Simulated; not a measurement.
Run report: LaSi, single-point calculation

- system: LaSi (Pnma, 8 atoms in the cell)
- method: DFT, PBE, plane waves, PAW, no spin polarisation

The structure was built on a prototype by a generator; it need not be a known phase. Figures and captions count atoms from 1; the log counts them from 0 in places.

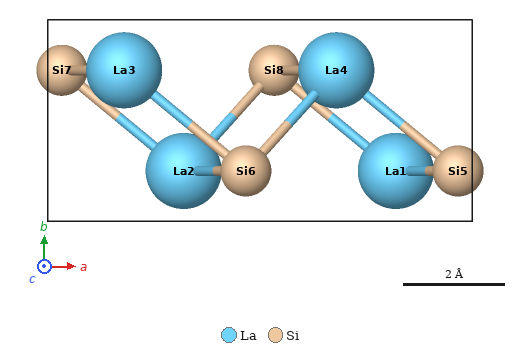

Fig. 1: The structure (ball-and-stick view of the cell of the calculation, along the c axis; atoms are numbered from 1 in the order of the input). Near neighbours in the crystal (not all of them lie inside the picture): La has 7 Si at 3.15 to 3.30 Å; Si has 7 La at 3.15 to 3.30 Å and 2 Si at 2.52 Å.

Summary:

```json
{"quantity": "outcome", "value": "converged"}
{"quantity": "space group (tolerance 0.01 Å)", "value": "Pnma (62)"}
{"quantity": "electrons treated", "value": "60"}
{"quantity": "free energy", "value": "−27549.5194 eV"}
{"quantity": "Fermi energy", "value": "10.651 eV"}
{"quantity": "pressure", "value": "0.00 GPa"}
{"quantity": "largest force (length of the vector)", "value": "0.003 eV/Å"}
{"quantity": "hardware", "value": "4 threads of Arm Neoverse V1, 24 GiB of memory available, shared host"}
{"quantity": "wall time", "value": "12 s (CPU time 47 s)"}
{"quantity": "peak memory", "value": "0.8 GiB"}
```

Settings noted for this run: hamiltonian.xc = "pbe".

The input:
```yaml
crystal:
  lattice:
    - [8.4541976744, 0.0, 0.0]
    - [0.0, 4.0106926519, 0.0]
    - [0.0, 0.0, 6.0592952057]
  atoms:
    - { symbol: La, position: [0.8201191987, 0.25, 0.1137525727] }
    - { symbol: La, position: [0.3201191987, 0.25, 0.3862474273] }
    - { symbol: La, position: [0.1798808013, 0.75, 0.8862474273] }
    - { symbol: La, position: [0.6798808013, 0.75, 0.6137525727] }
    - { symbol: Si, position: [-0.0332610645, 0.25, 0.6165985161] }
    - { symbol: Si, position: [0.4667389355, 0.25, 0.8834014839] }
    - { symbol: Si, position: [1.0332610645, 0.75, 0.3834014839] }
    - { symbol: Si, position: [0.5332610645, 0.75, 0.1165985161] }
basis:
  ecutwfc: 420
  ecutrho_ratio: 4
kpoints:
  mp_grid: { grid: [4, 8, 6] }
hamiltonian:
  xc: pbe
scf:
  occupations: { method: gaussian, width: 0.05 }
output:
  forces: true
  stress: true
  write_density: true
  write_potential: true
  elf: true
  volumetric_format: npy
```

Run as:
```bash
dft run input.yaml --threads 4 --pin off --max-ram 8192MiB --backend cpu --events-out ev --progress --plain --runs-dir out
```

Output:
```
Engine: dft, aarch64-unknown-linux-gnu
Pseudopotentials: kind: paw
Pseudopotential: La, paw, valence charge 11, recommended cutoff 420 eV (normal), La.paw
Pseudopotential: Si, paw, valence charge 4, recommended cutoff 420 eV (normal), Si.paw
Functional definition: PBE
  parameter kappa = 0.804
  parameter beta = 0.06672455060314922
  exchange = pbe_x(kappa = kappa, mu = beta*pi^2/3)
  correlation = pbe_c(beta = beta)
Crystal: 8 atoms, lattice volume = 205.454 Å³
Basis set: ecut = 420 eV, 4001 PW (Γ), exchange–correlation on 120×54×90 points (8 copies of the dense FFT grid, shifted against one another)
Bands: 38, of which v1, the nominal top of the filled ones, is band 30 counted from 1 (29 counted from 0)
Symmetry: 8 space group operations
Space group: Pnma (ITA 62), of the structure as read, at distance tolerance 5.9e-5 Å
k-points: 60 of 192
Non-local potential: La, projectors of the file, l = 0: 3, l = 1: 2, l = 2: 2, l = 3: 3
Non-local potential: Si, projectors of the file, l = 0: 2, l = 1: 2, l = 2: 2
PAW form: soft (Blöchl's): semilocal exchange-correlation on the pseudo side does not see the compensation charge
PAW one-centre angular grid: La, 590 points (default); XC on 64 Gauss nodes
PAW one-centre angular grid: Si, 110 points (default); XC on 64 Gauss nodes
Initial density: superposition of atomic densities (neutral atoms: chi_scale 0, normalization atom), corrected by the library's trained network
Initial wavefunctions: pseudopotential atomic-orbital guess
Functional: x = pbe(κ = 0.804, μ = 0.2195149727645171), c = pbe(β = 0.06672455060314922)
SCF iter   1: F=—  HF=-27549.524561 eV  |F-HF|=—  |Δ(HF+E_count)|=         —  Δρ=2.91e-3  dr2=2.51e-2  ethr=1.77e-3  ⟨swp⟩=7.0  Hψ=11764  notcnv=0  defer=2
preconditioner: auto → Kerker (q_TF=auto, 2.222 Å⁻¹)  [metal: Δε(μ)=0.012 eV  Ē_g=10.397 eV  σ=0.050 eV  W_gap=0.13  n_scr=42 (ndim 8)  ℏωp=18.7 eV  f_vac=0.000  D(μ)=5.64/eV (n_scr^D=42)]
SCF iter   2: F=—  HF=-27549.519546 eV  |F-HF|=—  |Δ(HF+E_count)|=   5.02e-3  Δρ=1.70e-3  dr2=7.98e-3  ethr=4.19e-5  ⟨swp⟩=2.2  Hψ=4270  notcnv=0  defer=47
SCF iter   3: F=—  HF=-27549.519440 eV  |F-HF|=—  |Δ(HF+E_count)|=   1.06e-4  Δρ=3.15e-4  dr2=4.25e-4  ethr=1.33e-5  ⟨swp⟩=3.1  Hψ=4261  notcnv=0  defer=47
SCF iter   4: F=—  HF=-27549.519391 eV  |F-HF|=—  |Δ(HF+E_count)|=   4.90e-5  Δρ=1.09e-4  dr2=3.64e-5  ethr=7.09e-7  ⟨swp⟩=2.1  Hψ=3004  notcnv=0  defer=47
SCF iter   5: F=—  HF=-27549.519406 eV  |F-HF|=—  |Δ(HF+E_count)|=   1.47e-5  Δρ=2.28e-5  dr2=1.09e-6  ethr=6.07e-8  ⟨swp⟩=2.4  Hψ=3374  notcnv=0  defer=50
SCF iter   6: F=-27549.519406 eV  HF=-27549.519406 eV  |F-HF|=3.41e-9  |Δ(HF+E_count)|=   2.87e-7  Δρ=4.14e-6  dr2=4.94e-8  ethr=1.67e-10  ⟨swp⟩=17.6  Hψ=19222  notcnv=0
SCF 1 converged in 6 iterations: F = -27549.519406 eV  dr2 = 4.94e-8
  greatest PAW one-centre occupation: 0.972 electrons in one spin orbital (limit 2), on the La atom at site 3 (counted from 0), in its partial waves of l = 0
```

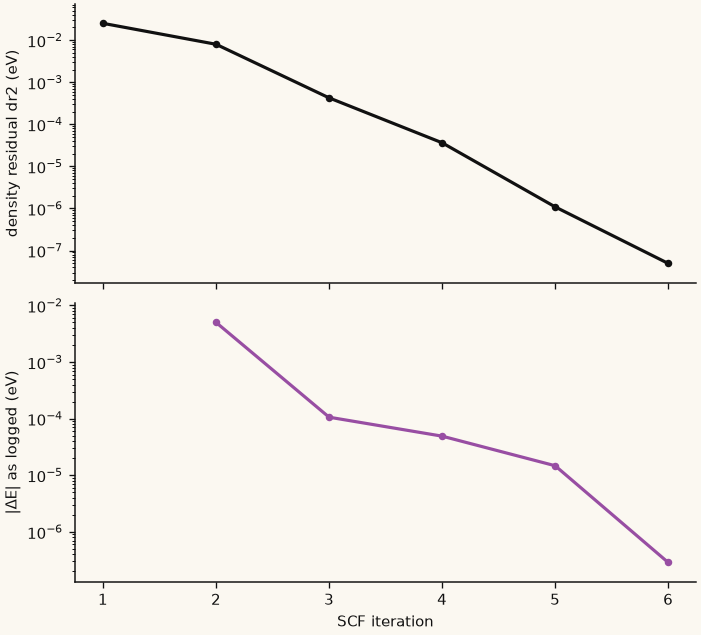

Fig. 2: Convergence of the self-consistent field: density residual dr2 and size of the energy change against the SCF iteration. The residual falls at every step.

```
SCF converged after 6 iterations
Free energy (F): -27549.519406 eV
Harris-Foulkes:  -27549.519406 eV  (|F-HF|=3.41e-9)
Internal energy: -27549.512509 eV  (E = F + TS)
E sigma→0 (E₀):  -27549.515957 eV
Entropy (-TS):   -0.006897 eV (-0.862 meV/atom)
Fermi energy:    10.650714 eV
--- Per-component energies (eV) ---
  E_band       = -104.435398
  E_kinetic    = 930.907878
  E_local      = -1341.397013  (includes V_loc(G=0)·N_el)
  E_nonlocal   = 481.613043
  E_hartree    = 433.170558
  E_xc         = -780.300166
  E_vxc        = -780.191728  (∫ρ·V_xc dr)
  E_paw        = -23714.495497  (= ΣΔE_a)
  E_vpaw       = -261.710863  (= ΣTr[D̂ρ^β])
  E_aug_tail   = 0.000026  (compensation charges beyond the density's cutoff)
  E_ewald      = -3559.011336
  E_smearing   = -0.006897  (= −TS)
  E_closure    = 0.000000  (closes the sum)
  Σ components = -27549.519406   (vs F -27549.519406, Δ=0.00e0)
--- Forces (eV/Å), atoms counted from 1 ---
  atom   1  La     0.00077343     0.00000000    -0.00029502
  atom   2  La     0.00077343     0.00000000     0.00029502
  atom   3  La    -0.00077343    -0.00000000     0.00029502
  atom   4  La    -0.00077343    -0.00000000    -0.00029502
  atom   5  Si    -0.00204086     0.00000000     0.00264924
  atom   6  Si    -0.00204086    -0.00000000    -0.00264924
  atom   7  Si     0.00204086     0.00000000    -0.00264924
  atom   8  Si     0.00204086    -0.00000000     0.00264924
  max |Σ_I F_I| component: 1.30e-18 eV/Å
--- Stress (GPa, compression-positive) ---
        0.005459       0.000000       0.000000
        0.000000      -0.016875       0.000000
        0.000000       0.000000       0.002500
  P = ⅓ Tr σ = -0.0030 GPa (-0.030 kbar)
--- Band table (eV; the first three rows and the last of 60) ---
  k-point 0: bands = ["-21.9005", "-21.8495", "-21.7849", "-21.7489", "-6.0511", "-6.0365", "-6.0122", "-5.7352", "-5.5908", "-5.5286", "-5.4273", "-5.4071", "-5.2547", "-5.2479", "-5.2188", "-5.1662", "0.9481", "1.8618", "5.2524", "5.7514", "7.0056", "8.1545", "8.1880", "8.5470", "8.9032", "8.9625", "9.5874", "9.8506", "10.9647", "11.0172", "11.3527", "11.4751", "11.5263", "11.5382", "11.7826", "11.8566", "11.9130", "12.2402"]
  k-point 1: bands = ["-21.8929", "-21.8429", "-21.7928", "-21.7557", "-6.1296", "-5.9952", "-5.8761", "-5.8102", "-5.5737", "-5.5108", "-5.4183", "-5.3915", "-5.3100", "-5.2734", "-5.2268", "-5.1830", "1.0480", "1.8274", "5.3131", "5.6979", "7.0589", "8.1654", "8.4114", "8.4228", "8.8526", "8.9659", "9.3731", "10.0256", "10.5088", "11.0730", "11.1468", "11.5261", "11.5566", "11.5985", "11.8368", "11.9286", "11.9861", "12.0037"]
  k-point 2: bands = ["-21.8719", "-21.8245", "-21.8141", "-21.7742", "-6.1423", "-5.9486", "-5.8865", "-5.6999", "-5.6028", "-5.4616", "-5.4328", "-5.3913", "-5.3486", "-5.3245", "-5.2746", "-5.2283", "1.2873", "1.7231", "5.4324", "5.5774", "7.4017", "8.1103", "8.2261", "8.6106", "8.6238", "9.0760", "9.3169", "9.9518", "10.0503", "10.6701", "10.9343", "11.4063", "11.7088", "11.7750", "11.8996", "11.9954", "12.0789", "12.1836"]
  k-point 59: bands = ["-21.7899", "-21.7899", "-21.7899", "-21.7899", "-6.0791", "-6.0791", "-6.0791", "-6.0791", "-5.5784", "-5.5784", "-5.5784", "-5.5784", "-5.3479", "-5.3479", "-5.3479", "-5.3479", "3.2111", "3.2111", "3.2111", "3.2111", "7.8035", "7.8035", "7.8035", "7.8035", "9.0226", "9.0226", "9.0226", "9.0226", "10.4105", "10.4105", "10.4105", "10.4105", "11.9919", "11.9919", "11.9919", "11.9919", "12.3267", "12.3267"]
```

File rho_z.tsv:
```
# z_ang	rho[e/angstrom^3]
# format = dft-planar-average/11
# lattice	8.454197674	0.000000000	0.000000000
# lattice	0.000000000	4.010692652	0.000000000
# lattice	0.000000000	0.000000000	6.059295206
# sites	8
# site	57	6.933449822	1.002673163	0.689260418
# site	57	2.706350985	1.002673163	2.340387184
# site	57	1.520747852	3.008019489	5.370034787
# site	57	5.747846689	3.008019489	3.718908021
# site	14	-0.281195614	1.002673163	3.736152432
# site	14	3.945903223	1.002673163	5.352790376
# site	14	8.735393289	3.008019489	2.323142773
# site	14	4.508294451	3.008019489	0.706504830
0.000000	3.223790e-1
0.134651	3.195653e-1
0.269302	3.125140e-1
0.403953	3.042524e-1
0.538604	2.972374e-1
0.673255	2.921723e-1
0.807906	2.884991e-1
0.942557	2.852533e-1
1.077208	2.812353e-1
1.211859	2.755099e-1
1.346510	2.690381e-1
1.481161	2.651384e-1
1.615812	2.665314e-1
1.750463	2.721960e-1
1.885114	2.785912e-1
2.019765	2.834210e-1
2.154416	2.868920e-1
2.289067	2.902173e-1
2.423718	2.944793e-1
2.558369	3.005033e-1
2.693020	3.083447e-1
2.827671	3.163922e-1
2.962322	3.216512e-1
3.096973	3.216512e-1
3.231624	3.163922e-1
3.366275	3.083447e-1
3.500926	3.005033e-1
3.635577	2.944793e-1
3.770228	2.902173e-1
3.904879	2.868920e-1
4.039530	2.834210e-1
4.174181	2.785912e-1
4.308832	2.721960e-1
4.443483	2.665314e-1
4.578134	2.651384e-1
4.712785	2.690381e-1
4.847436	2.755099e-1
4.982087	2.812353e-1
5.116738	2.852533e-1
5.251389	2.884991e-1
5.386040	2.921723e-1
5.520691	2.972374e-1
5.655342	3.042524e-1
5.789993	3.125140e-1
5.924644	3.195653e-1
```

File v_z.tsv:
```
# z_ang	v_es[eV]	v_tot[eV]
# format = dft-planar-average/11
# xc	pbe
# density_cutoff_ev	1680
# datasets	La=:simpson_from_first_knot:soft	Si=:simpson_from_first_knot:soft
# lattice	8.454197674	0.000000000	0.000000000
# lattice	0.000000000	4.010692652	0.000000000
# lattice	0.000000000	0.000000000	6.059295206
# sites	8
# site	57	6.933449822	1.002673163	0.689260418
# site	57	2.706350985	1.002673163	2.340387184
# site	57	1.520747852	3.008019489	5.370034787
# site	57	5.747846689	3.008019489	3.718908021
# site	14	-0.281195614	1.002673163	3.736152432
# site	14	3.945903223	1.002673163	5.352790376
# site	14	8.735393289	3.008019489	2.323142773
# site	14	4.508294451	3.008019489	0.706504830
0.000000	3.821949e0	-6.459746e0
0.134651	3.726816e0	-6.549648e0
0.269302	3.528860e0	-6.738228e0
0.403953	3.371489e0	-6.867564e0
0.538604	3.343877e0	-6.851893e0
0.673255	3.443872e0	-6.717012e0
0.807906	3.650179e0	-6.468850e0
0.942557	4.007970e0	-6.044264e0
1.077208	4.576054e0	-5.391739e0
1.211859	5.319962e0	-4.573373e0
1.346510	6.067891e0	-3.793812e0
1.481161	6.497246e0	-3.367558e0
1.615812	6.344928e0	-3.516960e0
1.750463	5.710721e0	-4.160361e0
1.885114	4.933151e0	-4.993859e0
2.019765	4.264905e0	-5.745983e0
2.154416	3.805356e0	-6.283500e0
2.289067	3.532497e0	-6.610020e0
2.423718	3.380438e0	-6.796986e0
2.558369	3.339535e0	-6.877674e0
2.693020	3.437659e0	-6.818869e0
2.827671	3.631045e0	-6.641498e0
2.962322	3.796335e0	-6.483736e0
3.096973	3.796335e0	-6.483736e0
3.231624	3.631045e0	-6.641498e0
3.366275	3.437659e0	-6.818869e0
3.500926	3.339535e0	-6.877674e0
3.635577	3.380438e0	-6.796986e0
3.770228	3.532497e0	-6.610020e0
3.904879	3.805356e0	-6.283500e0
4.039530	4.264905e0	-5.745983e0
4.174181	4.933151e0	-4.993859e0
4.308832	5.710721e0	-4.160361e0
4.443483	6.344928e0	-3.516960e0
4.578134	6.497246e0	-3.367558e0
4.712785	6.067891e0	-3.793812e0
4.847436	5.319962e0	-4.573373e0
4.982087	4.576054e0	-5.391739e0
5.116738	4.007970e0	-6.044264e0
5.251389	3.650179e0	-6.468850e0
5.386040	3.443872e0	-6.717012e0
5.520691	3.343877e0	-6.851893e0
5.655342	3.371489e0	-6.867564e0
5.789993	3.528860e0	-6.738228e0
5.924644	3.726816e0	-6.549648e0
```

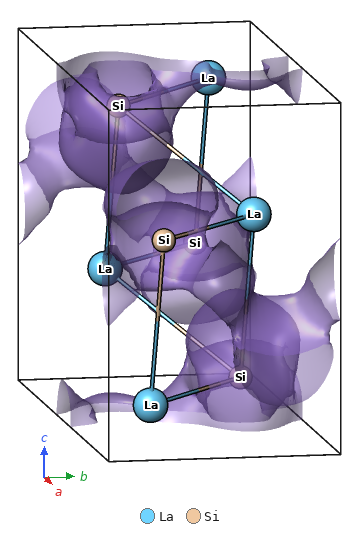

Fig. 3: Isosurface of the ELF at 0.7 (purple), seen slightly off an axis. Only the valence region is drawn (cores and ρ < 0.01 e/Å³ removed). Sticks mark near contacts. The outline is the cell set on symmetry axes. Profiles from the grid: Si–Si (2.52 Å): the ELF peaks at about 0.80 between the atoms (a shared electron pair). La–Si (3.15 Å): the ELF peaks at about 0.75 in the valence shell of Si, 0.9 Å from its nucleus, and drops to about 0.15 between the two atoms (a polar contact without a shared pair, in a metal). In a PAW calculation such maps are meaningful between the atoms, not at the nuclei.

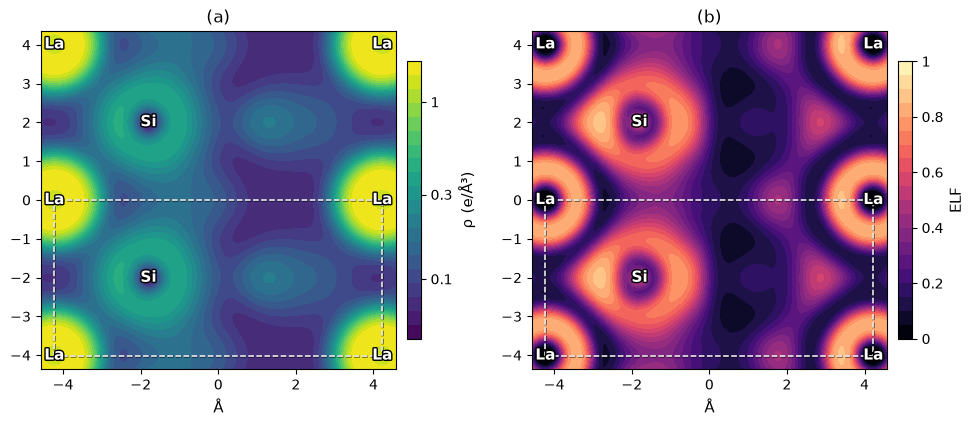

Fig. 4: (a) valence charge density (pseudo); (b) electron localisation function on the (001) plane of the conventional cell. The section cuts through La and Si sites. La–Si (3.15 Å): ρ at the midpoint is about 0.18 e/Å³; the ELF peaks at about 0.75 in the valence shell of Si, 0.9 Å from its nucleus, and drops to about 0.15 between the two atoms; a polar contact without a shared pair, in a metal. Away from the nuclei the density in this plane falls to 0.07 e/Å³ at its lowest. The strong features right at La lie inside the PAW spheres (semicore, d or f shells) and say nothing about bonding.
